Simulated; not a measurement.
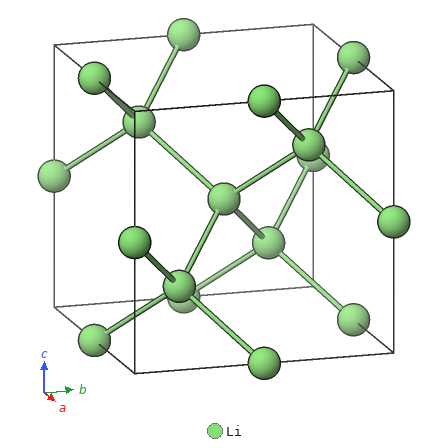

System: Li, space group Fd-3m (No. 227). The picture shows the conventional cell.

Starting cell:
```cif
data_structure
_symmetry_space_group_name_H-M 'P 1'
_symmetry_Int_Tables_number 1
_cell_length_a 4.1788
_cell_length_b 4.1788
_cell_length_c 4.1788
_cell_angle_alpha 60.000
_cell_angle_beta 60.000
_cell_angle_gamma 60.000
_cell_volume 51.60
loop_
_atom_site_label
_atom_site_type_symbol
_atom_site_fract_x
_atom_site_fract_y
_atom_site_fract_z
_atom_site_occupancy
Li1 Li 0.12500 0.12500 0.12500 1
Li2 Li 0.87500 0.87500 0.87500 1
```

Calculation: plane-wave DFT, scalar-relativistic PAW made under PBE with cores redone for the functional, no dispersion; the given relaxed cell is scaled uniformly, energy at zero smearing counts from the unscaled cell, pressure at the given Fermi-Dirac smearing is positive in compression. Level: PBE, no spin polarisation.

```csv
setting,value
wave cutoff,420 eV
smearing width,0.1 eV
k mesh,10×10×10
```

V(given) is 25.80 Å³/atom; the printed pressures vanish at a volume slightly off the minimum of the energy fit, as a finite basis (Pulay stress) and smearing make them.

What does the calculation give for the energy change per atom and pressure against V/V(given)? The V/V(given) takes the values 0.88, 0.92, 0.96, 1.00, 1.04, 1.08, 1.12.

A third-order Birch–Murnaghan fit gives V0 = 25.54 Å³/atom, B0 = 5.4 GPa and B′ = 3.0. The energy change per atom is 6.15 meV at V/V(given) 0.88 and 6.23 meV at 1.12; the lowest computed point is at V/V(given) 1.00 (0.00 meV). The pressure falls from 0.83 GPa at V/V(given) 0.88 to −0.51 GPa at 1.12, and changes sign near 1.00.

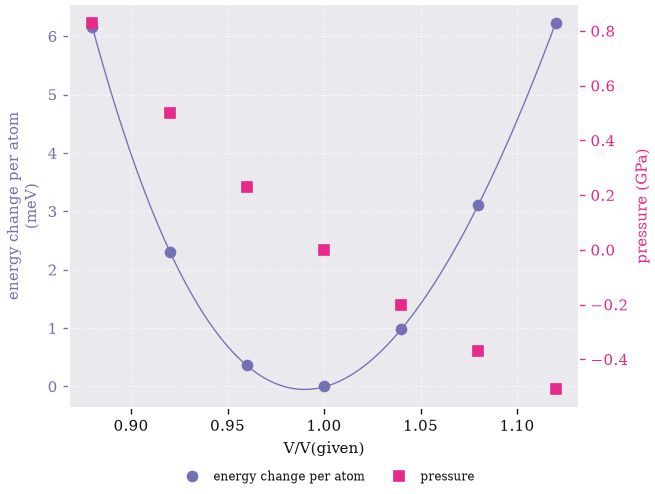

Cost: 7 timed runs behind this (PBE equation of state; inputs of 2 atoms) took 1.2 to 2.2 s of wall time each (median 1.8 s), on one thread of Intel Xeon Platinum 8259CL (Skylake/Cascade Lake). Launch command: `dft run input.yaml --threads 1 --pin off --max-ram 3584MiB --backend cpu --events-out ev --progress --plain --runs-dir out`. The hosts were shared, and the program was a development build.
